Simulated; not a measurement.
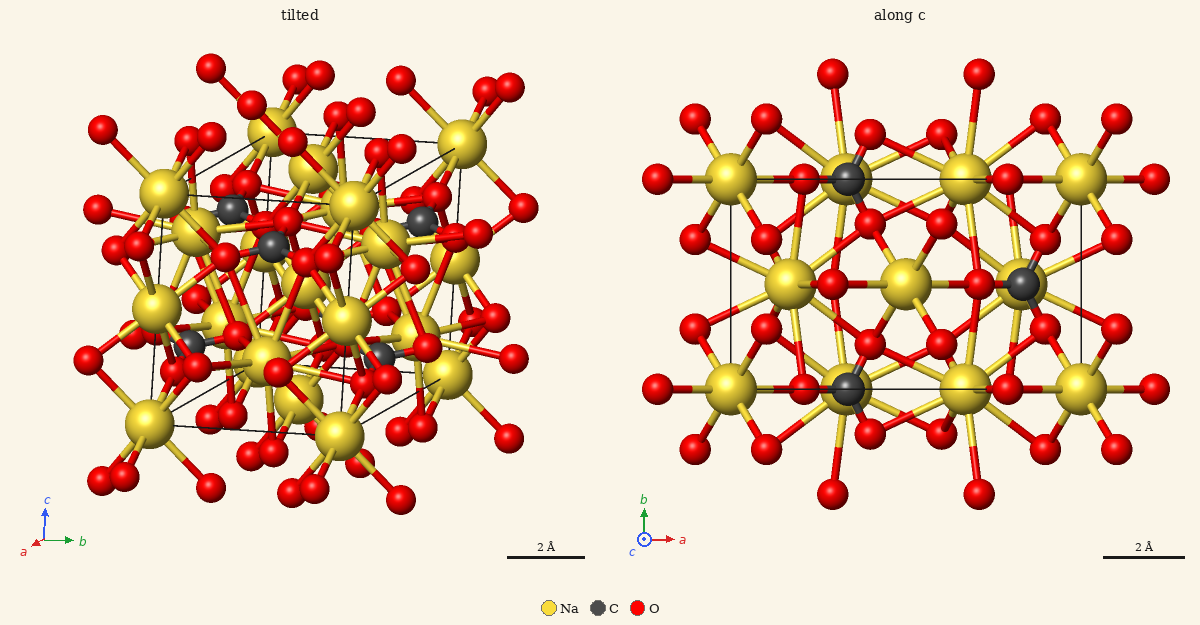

Ball-and-stick drawing of the structure, looking slightly off an axis and along the c axis. The conventional unit cell is drawn as a box. Some neighbours outside the box are added. Cell: a = 8.920 Å, b = 5.245 Å, c = 6.050 Å, α = 90.00°, β = 101.35°, γ = 90.00°.

State composition, symmetry and coordination.

The formula is Na$_{2}$CO$_{3}$. The atoms follow space group C2/m (No. 12); the Bravais lattice is base-centred monoclinic. Counting shared atoms by their share gives 8 Na, 4 C, 12 O, or 24 atoms. C is surrounded by three O in a trigonal planar arrangement at about 1.3 Å. The O atoms are each bonded to five Na and one C (about 2.3 to 2.9 Å to Na, 1.3 Å to C). Na takes three kinds of site: 2a with six O in a distorted octahedral arrangement at about 2.3 Å; 2c with six O in a distorted octahedral arrangement at about 2.3 to 2.4 Å; 4i with nine O at about 2.6 to 2.9 Å. With all bonds counted the structure is a three-dimensional framework. Leaving out the bonds to Na, what remains is separate CO3 groups.

Provenance: a measured structure from the Crystallography Open Database. Earlier steps of the study may have refined or changed the cell and positions. It was run through an electronic-structure code as a DFT input.

The run behind this (12 atoms in its input) took 9.4 s (wall time) on one thread of Intel Xeon 6975P-C (Granite Rapids). The command was `dft run input.yaml --threads 1 --pin off --max-ram 2560MiB --backend cpu --events-out ev --progress --plain --runs-dir out`. The host was shared, so the time is rough. The program was a development build.
